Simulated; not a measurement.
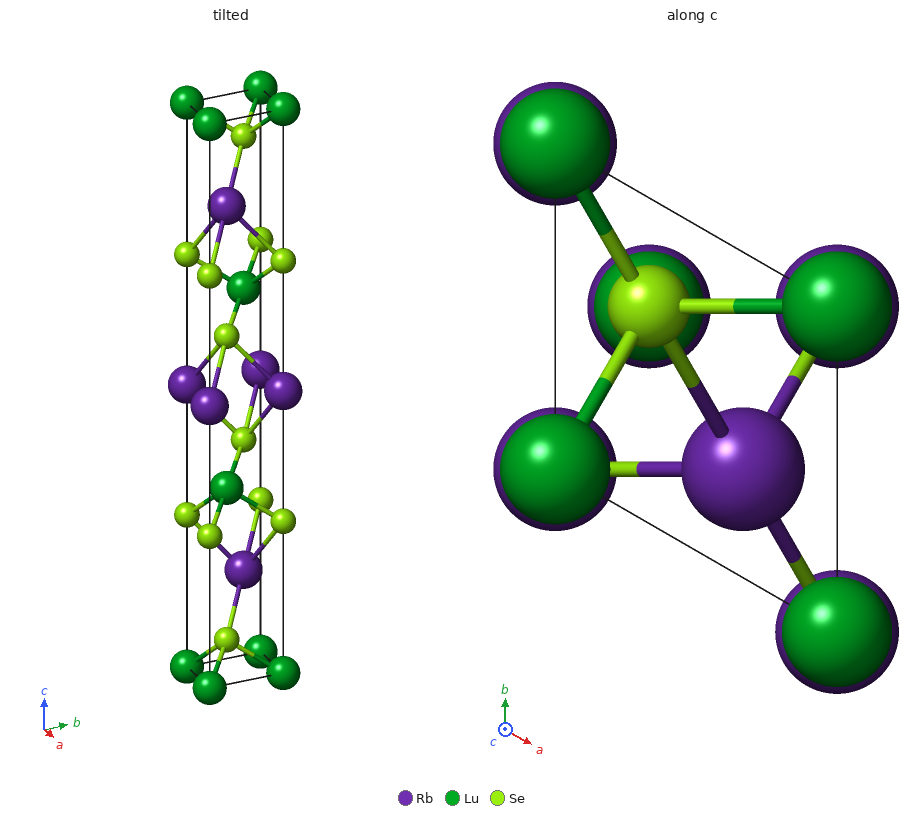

Shown here is a ball-and-stick view of the crystal, taken slightly off an axis and along the c axis. Lines trace the edges of the conventional unit cell.

RbLuSe₂, space group R-3m (No. 166), a = 4.169 Å, b = 4.169 Å, c = 23.929 Å, α = 90.00°, β = 90.00°, γ = 120.00°. Its origin is a structure type known for this compound. Earlier steps of the study may have refined or changed the cell and positions. It went into a calculation with the program.

This one geometry was computed with an electronic-structure code (DFT, plane waves, PAW) at four levels of theory: PBE with spin-orbit coupling, PBEsol, r2SCAN and LDA.

Question: Which level gives the highest pressure at this volume, and what does that say about its equilibrium volume?

Answer: Highest: PBE with spin-orbit coupling (-0.1 GPa), which points to the largest equilibrium volume. Lowest, with the smallest volume: LDA (-3.9 GPa). Levels within 0.5 GPa of each other can't be told apart.

Question: How does the band gap change with the level of theory?

Answer: LDA: a gap of 1.82 eV on the k-mesh; PBE with spin-orbit coupling: a gap of 1.83 eV on the k-mesh; PBEsol: a gap of 1.90 eV on the k-mesh; r2SCAN: a gap of 2.40 eV on the k-mesh.

Question: Collect the results in a table.

Answer:
| level | cutoff (eV) | k-mesh of the run's cell | gap (eV) | pressure (GPa) |
| --- | --- | --- | --- | --- |
| PBE with spin-orbit coupling | 420 | 10×10×10 | 1.83 | -0.1 |
| PBEsol | 420 | 10×10×10 | 1.90 | -2.2 |
| r2SCAN | 500 | 10×10×10 | 2.40 | -0.9 |
| LDA | 420 | 10×10×10 | 1.82 | -3.9 |

Gaps are taken on the k-mesh, the band path or extra points of each run.

Wall time of the runs with 4 atoms in the input: LDA single point, 9.5 s; PBEsol single point, 9.8 s; r2SCAN single point, 20 s; PBE single point with spin-orbit coupling, 81 s. They ran on 2 threads of Intel Xeon 6975P-C (Granite Rapids). Launch command: `dft run input.yaml --threads 2 --pin off --max-ram 2662MiB --backend cpu --events-out ev --progress --plain --runs-dir out`. Each time covers all that its run computed. The hosts were shared, and the program was a development build.
